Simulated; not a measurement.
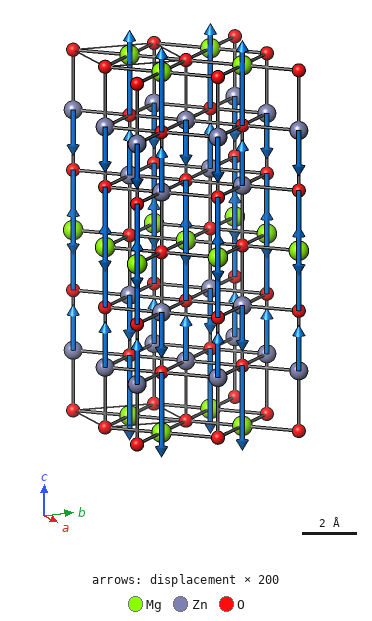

A relaxation of crystalline MgZn$_{2}$O$_{3}$ (a generated structure, set up in I4/mmm) (coarse preliminary run). The starting structure is drawn; blue arrows show the displacements (the part carried along by the change of the cell is left out), magnified 200 times.

The picture is a ball-and-stick view of the conventional cell (2 times the calculation's cell), repeated 2 × 2 × 1 with one cell outlined, seen slightly off an axis. Lengths and directions refer to the drawn axes.

These are results of an electronic-structure code, DFT PBE, scalar-relativistic, plane waves, PAW, not measurements. Set-up: plane-wave cutoff 420 eV; k-point mesh 8 × 8 × 8; occupations gaussian; smearing width 0.1 eV; no spin polarisation; cell and atoms relaxed; force threshold 0.04 eV/Å; at most 70 steps.

### Which element moves most?

Oxygen: up to 0.016 Å, against 0.009 Å for zinc.

### Describe the change and its energy.

The largest moves relative to the cell, 0.016 Å, are those of O atoms. By element the largest moves are O 0.016 Å, Zn 0.009 Å. Mg stays in place. The volume changes by −18.5 %, with a = b 3.260 → 3.048 Å (−6.5 %), c 13.832 → 12.900 Å (−6.7 %). Some distances before and after: Mg–O 2.305 → 2.134 Å, Mg–O 2.305 → 2.156 Å, O–Zn 2.305 → 2.159 Å. The space group stays I4/mmm (No. 139). Over 5 accepted moves (7 points after the start) the energy falls by 1.063 eV per cell of the calculation. The largest force component goes from 0.17 to 0.0014 eV/Å. The pressure goes from −20.84 to −0.02 GPa. At 2 points the geometry stayed and the basis and grid were re-selected for the new cell (energy shift of 23.1 meV per cell of the calculation at most each time). Cost: 100 s on 1 thread of AMD EPYC (Zen 3) (shared host), peak memory 0.45 GiB.
